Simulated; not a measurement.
Single-point calculation of Ba$_{2}$LaReO$_{6}$ (part 2 of 2)

Ba$_{2}$LaReO$_{6}$ (Fm-3m, 10 atoms in the cell); DFT LDA+U, scalar-relativistic, plane waves, PAW, Ueff = 6 eV on Re atom 4 d, spin-polarised; cutoff 420 eV, 4×4×4 k-mesh, Gaussian smearing of 0.05 eV, collinear spins. The structure was built on a prototype by a generator; it need not be a known phase. It belongs to a series of runs on one base structure; here: random orbitals: harmonics, high filling.

Geometry of the input (Å; fractional positions):
```
0.0000  4.2735  4.2735
4.2735  0.0000  4.2735
4.2735  4.2735  0.0000
Ba 0.2500  0.2500  0.2500
Ba 0.7500  0.7500  0.7500
La 0.5000  0.5000  0.5000
Re 0.0000  0.0000  0.0000
O  0.7550  0.2450  0.2450
O  0.2450  0.7550  0.7550
O  0.2450  0.7550  0.2450
O  0.7550  0.2450  0.7550
O  0.2450  0.2450  0.7550
O  0.7550  0.7550  0.2450
```

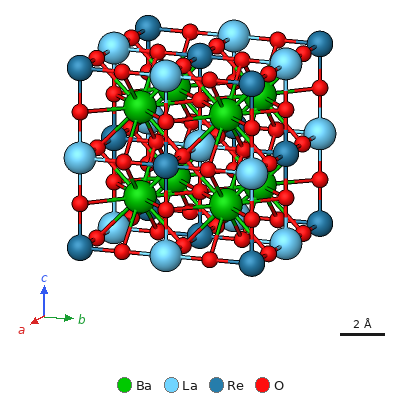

The input geometry (ball-and-stick view of the cell 4 times as large as that of the calculation, set on its symmetry axes, seen slightly off an axis). An atom can appear more than once, as a periodic image.

The program's output, continued
```
SCF iter   1: F=—  HF=-31582.738372 eV  |F-HF|=—  |Δ(HF+E_count)|=         —  Δρ=1.08e-1 (↑1.08e-1 ↓8.56e-2)  dr2=1.38e2  dr2_m=1.30e0  M=0.000 μB ∫|m|=1.037 μB  β_m=0.30  ethr=3.10e-3  ⟨swp⟩=9.8  Hψ=3788  notcnv=0
preconditioner: auto → Resta (q_TF=auto, 2.451 Å⁻¹)  ε∞=5.7  [insulator: Δε(μ)=0.209 eV  Ē_g=11.322 eV  σ=0.050 eV  W_gap=1.00  n_scr=50 (ndim 8)  ℏωp=24.5 eV  f_vac=0.000  D(μ)=0.07/eV (n_scr^D=0)  ε∞_Penn≈5.7]
spin=Collinear: Resta preconditioning applied to the charge; magnetization (m = ρ↑ − ρ↓) channel mixes plain (no charge-response kernel on spin).
SCF iter   2: F=—  HF=-31571.546677 eV  |F-HF|=—  |Δ(HF+E_count)|=    1.12e1  Δρ=2.93e-2 (↑2.66e-2 ↓2.93e-2)  dr2=3.33e0  dr2_m=2.88e-1  M=1.886 μB ∫|m|=2.702 μB  β_m=1.00  ethr=3.10e-3  ⟨swp⟩=6.2  Hψ=2924  notcnv=0  defer=64
preconditioner: auto → Kerker (q_TF=auto, 2.451 Å⁻¹)  [metal: Δε(μ)=0.036 eV  Ē_g=12.307 eV  σ=0.050 eV  W_gap=0.37  n_scr=50 (ndim 8)  ℏωp=24.5 eV  f_vac=0.000  D(μ)=8.82/eV (n_scr^D=64)]
spin=Collinear: Kerker preconditioning applied to the charge; magnetization (m = ρ↑ − ρ↓) channel mixes plain (no charge-response kernel on spin).
SCF iter   3: F=—  HF=-31571.211371 eV  |F-HF|=—  |Δ(HF+E_count)|=   3.35e-1  Δρ=1.82e-2 (↑1.82e-2 ↓1.81e-2)  dr2=1.97e0  dr2_m=1.83e-2  M=2.000 μB ∫|m|=3.027 μB  β_m=1.00  ethr=3.10e-3  ⟨swp⟩=2.8  Hψ=1083  notcnv=0  defer=61
SCF iter   4: F=—  HF=-31570.467700 eV  |F-HF|=—  |Δ(HF+E_count)|=   7.44e-1  Δρ=5.20e-3 (↑5.20e-3 ↓5.11e-3)  dr2=2.02e-1  dr2_m=2.22e-3  M=2.000 μB ∫|m|=3.114 μB  β_m=0.30  ethr=2.40e-3  ⟨swp⟩=5.1  Hψ=1747  notcnv=0  defer=61
Mixer restart at iter 4: flushing history
spin-set hold released at iteration 4 (site moments contracting): the magnetisation degrees of freedom join the quasi-Newton model from the next iteration; the mixer history was flushed
SCF iter   5: F=—  HF=-31570.460671 eV  |F-HF|=—  |Δ(HF+E_count)|=   7.03e-3  Δρ=3.95e-3 (↑3.95e-3 ↓3.78e-3)  dr2=1.07e-1  dr2_m=2.41e-3  M=2.000 μB ∫|m|=3.145 μB  β_m=0.64  ethr=2.46e-4  ⟨swp⟩=3.6  Hψ=1726  notcnv=0  defer=58
SCF iter   6: F=—  HF=-31570.450994 eV  |F-HF|=—  |Δ(HF+E_count)|=   9.68e-3  Δρ=1.01e-3 (↑1.01e-3 ↓8.92e-4)  dr2=9.36e-3  dr2_m=2.64e-4  M=2.000 μB ∫|m|=3.216 μB  β_m=0.82  ethr=1.31e-4  ⟨swp⟩=4.3  Hψ=1575  notcnv=0  defer=58
SCF iter   7: F=—  HF=-31570.448589 eV  |F-HF|=—  |Δ(HF+E_count)|=   2.41e-3  Δρ=4.44e-4 (↑3.72e-4 ↓4.44e-4)  dr2=1.48e-3  dr2_m=7.02e-6  M=2.000 μB ∫|m|=3.228 μB  β_m=0.91  ethr=1.14e-5  ⟨swp⟩=2.2  Hψ=1206  notcnv=0  defer=58
SCF iter   8: F=—  HF=-31570.448250 eV  |F-HF|=—  |Δ(HF+E_count)|=   3.39e-4  Δρ=3.65e-4 (↑3.43e-4 ↓3.65e-4)  dr2=7.43e-4  dr2_m=2.62e-6  M=2.000 μB ∫|m|=3.233 μB  β_m=0.72  ethr=1.80e-6  ⟨swp⟩=2.0  Hψ=1477  notcnv=0  defer=58
SCF iter   9: F=—  HF=-31570.448101 eV  |F-HF|=—  |Δ(HF+E_count)|=   1.49e-4  Δρ=7.37e-5 (↑7.37e-5 ↓4.59e-5)  dr2=2.05e-5  dr2_m=2.40e-6  M=2.000 μB ∫|m|=3.232 μB  β_m=0.86  ethr=9.06e-7  ⟨swp⟩=2.1  Hψ=1165  notcnv=0  defer=58
SCF iter  10: F=—  HF=-31570.448212 eV  |F-HF|=—  |Δ(HF+E_count)|=   1.11e-4  Δρ=1.61e-5 (↑1.61e-5 ↓1.38e-5)  dr2=1.81e-6  dr2_m=1.47e-7  M=2.000 μB ∫|m|=3.231 μB  β_m=0.93  ethr=2.50e-8  ⟨swp⟩=2.0  Hψ=1415  notcnv=0  defer=58
SCF iter  11: F=—  HF=-31570.448212 eV  |F-HF|=—  |Δ(HF+E_count)|=   5.03e-7  Δρ=3.11e-6 (↑3.11e-6 ↓2.74e-6)  dr2=1.28e-7  dr2_m=1.79e-9  M=2.000 μB ∫|m|=3.230 μB  β_m=0.97  ethr=2.21e-9  ⟨swp⟩=2.0  Hψ=1278  notcnv=0  defer=58
SCF iter  12: F=—  HF=-31570.448212 eV  |F-HF|=—  |Δ(HF+E_count)|=   2.45e-8  Δρ=1.28e-6 (↑1.28e-6 ↓8.09e-7)  dr2=6.08e-9  dr2_m=7.45e-10  M=2.000 μB ∫|m|=3.230 μB  β_m=0.98  ethr=1.56e-10  ⟨swp⟩=2.1  Hψ=1227  notcnv=0  defer=58
SCF iter  13: F=—  HF=-31570.448212 eV  |F-HF|=—  |Δ(HF+E_count)|=  1.96e-10  Δρ=2.06e-7 (↑1.51e-7 ↓2.06e-7)  dr2=1.11e-10  dr2_m=1.76e-11  M=2.000 μB ∫|m|=3.230 μB  β_m=0.98  ethr=7.42e-12  ⟨swp⟩=20.2  Hψ=4583  notcnv=0
Mixer restart at iter 13: flushing history
SCF iter  14: F=—  HF=-31570.450537 eV  |F-HF|=—  |Δ(HF+E_count)|=         —  Δρ=9.28e-6 (↑9.28e-6 ↓1.54e-6)  dr2=1.66e-7  dr2_m=2.76e-8  M=2.000 μB ∫|m|=3.230 μB  β_m=0.98  ethr=1.00e-12  ⟨swp⟩=3.2  Hψ=1680  notcnv=0
SCF iter  15: F=—  HF=-31577.580086 eV  |F-HF|=—  |Δ(HF+E_count)|=    7.13e0  Δρ=1.22e-2 (↑1.22e-2 ↓8.64e-3)  dr2=9.45e-1  dr2_m=5.20e-2  M=2.000 μB ∫|m|=3.047 μB  β_m=0.01  ethr=1.00e-12  ⟨swp⟩=8.5  Hψ=5404  notcnv=0  defer=34
SCF iter  16: F=—  HF=-31577.581906 eV  |F-HF|=—  |Δ(HF+E_count)|=   1.82e-3  Δρ=1.20e-2 (↑1.20e-2 ↓8.47e-3)  dr2=9.13e-1  dr2_m=5.13e-2  M=2.000 μB ∫|m|=3.045 μB  β_m=0.01  ethr=1.00e-12  ⟨swp⟩=5.0  Hψ=3425  notcnv=0  defer=32
SCF iter  17: F=—  HF=-31577.573397 eV  |F-HF|=—  |Δ(HF+E_count)|=   8.51e-3  Δρ=1.17e-2 (↑1.17e-2 ↓8.18e-3)  dr2=8.52e-1  dr2_m=4.91e-2  M=2.000 μB ∫|m|=3.043 μB  β_m=0.01  ethr=1.00e-12  ⟨swp⟩=6.0  Hψ=3637  notcnv=0  defer=32
SCF iter  18: F=—  HF=-31577.555439 eV  |F-HF|=—  |Δ(HF+E_count)|=   1.80e-2  Δρ=1.11e-2 (↑1.11e-2 ↓7.53e-3)  dr2=7.40e-1  dr2_m=4.64e-2  M=2.000 μB ∫|m|=3.040 μB  β_m=0.02  ethr=1.00e-12  ⟨swp⟩=6.3  Hψ=3811  notcnv=0  defer=32
SCF iter  19: F=—  HF=-31577.517122 eV  |F-HF|=—  |Δ(HF+E_count)|=   3.83e-2  Δρ=9.98e-3 (↑9.98e-3 ↓6.24e-3)  dr2=5.11e-1  dr2_m=4.08e-2  M=2.000 μB ∫|m|=3.031 μB  β_m=0.05  ethr=1.00e-12  ⟨swp⟩=6.8  Hψ=4244  notcnv=0  defer=32
SCF iter  20: F=—  HF=-31577.498645 eV  |F-HF|=—  |Δ(HF+E_count)|=   1.85e-2  Δρ=8.31e-3 (↑8.31e-3 ↓3.79e-3)  dr2=2.03e-1  dr2_m=3.06e-2  M=2.000 μB ∫|m|=3.021 μB  β_m=0.11  ethr=1.00e-12  ⟨swp⟩=7.3  Hψ=4698  notcnv=0  defer=47
SCF iter  21: F=—  HF=-31577.596918 eV  |F-HF|=—  |Δ(HF+E_count)|=   9.83e-2  Δρ=8.56e-3 (↑8.56e-3 ↓2.44e-3)  dr2=1.27e-1  dr2_m=3.16e-2  M=2.000 μB ∫|m|=2.940 μB  β_m=0.57  ethr=1.00e-12  ⟨swp⟩=6.9  Hψ=4480  notcnv=0  defer=58
SCF iter  22: F=—  HF=-31577.811136 eV  |F-HF|=—  |Δ(HF+E_count)|=   2.14e-1  Δρ=5.50e-3 (↑5.50e-3 ↓1.97e-3)  dr2=4.44e-2  dr2_m=1.45e-2  M=2.000 μB ∫|m|=2.862 μB  β_m=0.84  ethr=1.00e-12  ⟨swp⟩=7.2  Hψ=4666  notcnv=0  defer=73
SCF iter  23: F=—  HF=-31577.832291 eV  |F-HF|=—  |Δ(HF+E_count)|=   2.12e-2  Δρ=1.28e-3 (↑1.28e-3 ↓8.03e-4)  dr2=1.12e-3  dr2_m=1.47e-3  M=2.000 μB ∫|m|=2.853 μB  β_m=0.92  ethr=1.00e-12  ⟨swp⟩=7.1  Hψ=4825  notcnv=0  defer=74
SCF iter  24: F=—  HF=-31577.834783 eV  |F-HF|=—  |Δ(HF+E_count)|=   2.49e-3  Δρ=6.30e-4 (↑6.30e-4 ↓2.67e-4)  dr2=3.50e-4  dr2_m=2.45e-4  M=2.000 μB ∫|m|=2.804 μB  β_m=0.96  ethr=1.00e-12  ⟨swp⟩=6.2  Hψ=3943  notcnv=0  defer=71
SCF iter  25: F=—  HF=-31577.835168 eV  |F-HF|=—  |Δ(HF+E_count)|=   3.84e-4  Δρ=2.26e-4 (↑9.70e-5 ↓2.26e-4)  dr2=1.51e-4  dr2_m=6.63e-6  M=2.000 μB ∫|m|=2.772 μB  β_m=0.95  ethr=1.00e-12  ⟨swp⟩=5.9  Hψ=3533  notcnv=0  defer=71
SCF iter  26: F=—  HF=-31577.835144 eV  |F-HF|=—  |Δ(HF+E_count)|=   2.40e-5  Δρ=3.94e-5 (↑2.15e-5 ↓3.94e-5)  dr2=9.69e-6  dr2_m=4.07e-7  M=2.000 μB ∫|m|=2.768 μB  β_m=0.97  ethr=1.00e-12  ⟨swp⟩=5.0  Hψ=3043  notcnv=0  defer=71
SCF iter  27: F=—  HF=-31577.835142 eV  |F-HF|=—  |Δ(HF+E_count)|=   1.80e-6  Δρ=5.61e-6 (↑3.91e-6 ↓5.61e-6)  dr2=2.36e-7  dr2_m=3.30e-9  M=2.000 μB ∫|m|=2.767 μB  β_m=0.99  ethr=1.00e-12  ⟨swp⟩=4.0  Hψ=2463  notcnv=0  defer=71
SCF iter  28: F=-31577.835142 eV  HF=-31577.835142 eV  |F-HF|=8.84e-9  |Δ(HF+E_count)|=   7.16e-8  Δρ=1.00e-6 (↑8.69e-7 ↓1.00e-6)  dr2=1.26e-8  dr2_m=1.63e-10  M=2.000 μB ∫|m|=2.767 μB  ethr=1.00e-12  ⟨swp⟩=10.7  Hψ=3970  notcnv=0
WARN: hamiltonian.hubbard: on 1 of 2 specified blocks the occupation matrix of this SCF's result fails the test of the specified filling. At site 3 ↑ (sites count from 0 in the list of atoms of the cell that this SCF solves) the least filled combination of the orbitals specified full has occupation 0.449, and the fullest combination of the orbitals specified empty has occupation 0.886; the filling counts as kept where the first is at least 0.75 and exceeds the second by more than 0.25. The state of this SCF's result may not hold the specified filling, though these bounds can also misjudge a state that does. This warning does not say which state is lower in energy, or whether the specified filling is a self-consistent state at all; see hamiltonian.hubbard.sites[].starting_ns, Limitations, and scf.initial_density.shell_occupations in the input reference
SCF 1 converged in 28 iterations: F = -31577.835142 eV  dr2 = 1.26e-8
  greatest PAW one-centre occupation: 0.999 electrons in one spin orbital (limit 2), on the Re atom at site 3 (counted from 0), in its partial waves of l = 0
SCF converged after 28 iterations
Magnetization: 2.0000 μB (42.0000 up, 40.0000 down)
Absolute magnetization: 2.7701 μB (∫|ρ↑−ρ↓|, with the PAW one-centre terms)
Spin contamination: 0.2590 ħ² per cell (⟨S²⟩ above its minimum at these occupations)
Per-site moments (μB) at R_I (Å): [(0.005073023592095123, 1.24662528093641), (0.005073023592094943, 1.2466252809364096), (0.0023104069254645345, 0.8990372343149999), (1.3813796602431052, 0.8637808721849999), (-0.05779755851449976, 0.8637808721850001), (-0.05779755851449966, 0.8637808721849999), (-0.057797558514499844, 0.8637808721850001), (-0.05779755851449982, 0.8637808721849999), (-0.05779755851449973, 0.8637808721850001), (-0.05779755851449979, 0.8637808721849999)]
Free energy (F): -31577.835142 eV
Harris-Foulkes:  -31577.835142 eV  (|F-HF|=8.84e-9)
Internal energy: -31577.831694 eV  (E = F + TS)
E sigma→0 (E₀):  -31577.833418 eV
Entropy (-TS):   -0.003448 eV (-0.345 meV/atom)
Fermi energy:    9.971665 eV
--- Per-component energies (eV) ---
  E_band       = -259.069815
  E_kinetic    = 2115.959543
  E_local      = -4311.482956  (includes V_loc(G=0)·N_el)
  E_nonlocal   = 574.851746
  E_hartree    = 1581.910101
  E_xc         = -1310.316792
  E_vxc        = -1286.327471  (∫ρ·V_xc dr)
  E_hubbard    = 5.147415  (on-site DFT+U / exact-exchange correction)
  E_vhub       = -4.276665  (the Hubbard potential's part of the band-sum identity)
  E_paw        = -24642.789368  (= ΣΔE_a)
  E_vpaw       = -511.625283  (= ΣTr[D̂ρ^β])
  E_aug_tail   = 0.014519  (compensation charges beyond the density's cutoff)
  E_ewald      = -5592.914255
  E_core_change = 1.788353  (= ΣΔE_core)
  E_smearing   = -0.003448  (= −TS)
  E_closure    = 0.000000  (closes the sum)
  Σ components = -31577.835142   (vs F -31577.835142, Δ=0.00e0)
--- Specified on-site occupations, and those of the state reported ---
  electrons in the specified blocks: 2.1000 specified, 4.8572 found
  site 3 (l=d) ↑: largest change of an orbital's occupation 0.8658; electrons 2.0000 specified, 3.5562 found; spectral distance 1.0642
  site 3 (l=d) ↓: largest change of an orbital's occupation 0.3564; electrons 0.1000 specified, 1.3010 found; spectral distance 0.5774
--- Forces (eV/Å), atoms counted from 1 ---
  atom   1  Ba    -0.00000000    -0.00000000    -0.00000000
  atom   2  Ba     0.00000000     0.00000000     0.00000000
  atom   3  La     0.00000000    -0.00000000     0.00000000
  atom   4  Re    -0.00000000     0.00000000     0.00000000
  atom   5  O     -4.39524418     0.00000000    -0.00000000
  atom   6  O      4.39524418     0.00000000    -0.00000000
  atom   7  O     -0.00000000    -4.39524418    -0.00000000
  atom   8  O      0.00000000     4.39524418    -0.00000000
  atom   9  O      0.00000000    -0.00000000    -4.39524418
  atom  10  O     -0.00000000     0.00000000     4.39524418
  max |Σ_I F_I| component: 1.78e-15 eV/Å
--- Stress (GPa, compression-positive) ---
       -1.859753       0.000000       0.000000
        0.000000      -1.859753      -0.000000
        0.000000       0.000000      -1.859753
  P = ⅓ Tr σ = -1.8598 GPa (-18.598 kbar)
--- Band table (eV; the first three rows and the last of 16) ---
  k-point 0 ↑: bands = ["-71.1860", "-33.0262", "-33.0262", "-33.0262", "-18.5810", "-16.0633", "-15.9839", "-7.2420", "-7.2420", "-7.2420", "-6.6005", "-6.4856", "-6.4856", "-1.8786", "-1.8786", "-1.8786", "-1.6364", "-1.6364", "-1.6364", "-0.8218", "-0.8218", "-0.8218", "5.0098", "5.0098", "5.0098", "5.0356", "5.0356", "5.6314", "8.2216", "8.2216", "8.2216", "8.3523", "8.3523", "8.3523", "9.1358", "9.1358", "9.1358", "9.1708", "9.1708", "9.1708", "9.2205", "9.2205", "9.2205", "13.7149", "13.7149", "14.3449", "14.3449", "14.5199", "15.1027", "15.1027", "15.1027", "15.8463"]
  k-point 1 ↑: bands = ["-71.1860", "-33.0262", "-33.0262", "-33.0262", "-18.5758", "-16.0559", "-15.9999", "-7.5397", "-7.3088", "-7.3088", "-6.4083", "-6.4083", "-6.2770", "-1.9522", "-1.8701", "-1.8701", "-1.5166", "-1.5166", "-1.3491", "-0.9558", "-0.9558", "-0.9239", "4.7873", "4.9549", "4.9549", "5.5208", "5.5208", "6.0874", "7.4924", "7.6737", "7.6737", "8.1016", "8.1016", "8.3538", "8.5081", "8.5081", "8.6693", "9.0578", "9.0614", "9.0614", "9.5068", "9.6333", "9.6333", "14.3447", "14.3447", "14.7440", "14.7440", "15.2479", "15.3344", "15.4770", "15.4770", "16.1595"]
  k-point 2 ↑: bands = ["-71.1860", "-33.0262", "-33.0262", "-33.0262", "-18.5706", "-16.0394", "-16.0244", "-7.7374", "-7.3657", "-7.3657", "-6.3408", "-6.3408", "-6.0369", "-2.1108", "-1.8601", "-1.8601", "-1.2736", "-1.2736", "-1.2096", "-1.2096", "-0.9973", "-0.9795", "4.6101", "4.8924", "4.8924", "6.4373", "6.5857", "6.5857", "6.8972", "6.8972", "7.0810", "7.3313", "7.3313", "7.9546", "8.5314", "8.5314", "8.6874", "8.6930", "8.7030", "8.7030", "9.7777", "9.9030", "9.9030", "15.1224", "15.1224", "15.1877", "15.1877", "15.5976", "15.6170", "15.6170", "15.8417", "16.4683"]
  k-point 7 ↓: bands = ["-70.1940", "-31.8005", "-31.8005", "-31.8005", "-18.5612", "-16.0230", "-16.0230", "-7.6426", "-7.3339", "-7.3339", "-6.7945", "-6.4359", "-6.2326", "-1.8430", "-1.5574", "-1.5574", "-1.1657", "-1.1657", "-1.1223", "-1.1158", "-1.0453", "-1.0408", "5.0815", "5.7483", "6.2623", "6.2623", "6.7945", "7.1517", "7.2544", "7.3273", "7.3273", "7.5499", "7.7871", "7.7871", "8.1925", "8.2966", "8.5951", "8.5951", "9.5709", "9.5709", "13.2098", "13.2098", "13.6431", "15.4514", "15.6373", "15.7848", "15.7848", "16.0389", "16.1180", "16.4125", "16.4986", "16.4986"]
Occupation matrices written to [file]
--- Löwdin populations: 10 sites ---
  site symbol       q [e]    m [muB]
     0     Ba      8.1888     0.0078
     1     Ba      8.1888     0.0078
     2     La     10.8900     0.0712
     3     Re     13.4450     2.2809
     4      O      6.7557    -0.0702
     5      O      6.7557    -0.0702
     6      O      6.7557    -0.0702
     7      O      6.7557    -0.0702
     8      O      6.7557    -0.0702
     9      O      6.7557    -0.0702
  spilling = 0.009182 (of n_electrons = 82.000000)
--- Occupation matrices: 1 shell (run DFT+U table (all-electron-ortho-atomic); ε = 2.07e-3) ---
  Re3 d_5D: site group Oh (m-3m)
  Re3 d_5D up     Tr n = 3.5562  λ = 0.449 0.449 0.886 0.886 0.886  [2× z2 0.50 (Eg 1.00) Eg(1.00) | 3× xz 0.33 (T2g 1.00) T2g(1.00)]
  Re3 d_5D dn     Tr n = 1.3010  λ = 0.183 0.183 0.183 0.376 0.376  [3× xz 0.33 (T2g 1.00) T2g(1.00) | 2× z2 0.50 (Eg 1.00) Eg(1.00)]
  specified occupation → Re3 d_5D up: matrix, ‖Δ‖_F = 1.6706, Tr Δ = -1.5562, displaced = 1.8193, d_λ = 1.0642; orbital distance = 1.8257
  specified occupation → Re3 d_5D dn: matrix, ‖Δ‖_F = 0.5774, Tr Δ = -1.2010, displaced = 0.6005, d_λ = 0.5774; orbital distance = 0.0000
  Tr n, λ and their labels are of the run-group-symmetrised matrices; stabiliser: 48 of 96 elements of G0×{1,Θ} (closed), max defect 2.1e-15 at τ = 4.4e-4
```

Results in brief

```tsv
quantity	value
outcome	converged
space group (tolerance 0.01 Å)	Fm-3m (225)
electrons treated	82
free energy	−31577.8351 eV
Fermi energy	9.972 eV
gap on the k-point mesh	none (metallic)
net moment of the cell	2.00 μB
integrated absolute moment	2.77 μB
pressure	−1.86 GPa
largest force (length of the vector)	4.395 eV/Å
hardware	8 threads of Arm Neoverse N1, 16 GiB of memory available, shared host
wall time	12 s (CPU time 82 s)
peak memory	0.81 GiB
```

Remarks

The program warns: the typed occupations were not kept. Spin–orbit coupling is left out, which matters for Re.
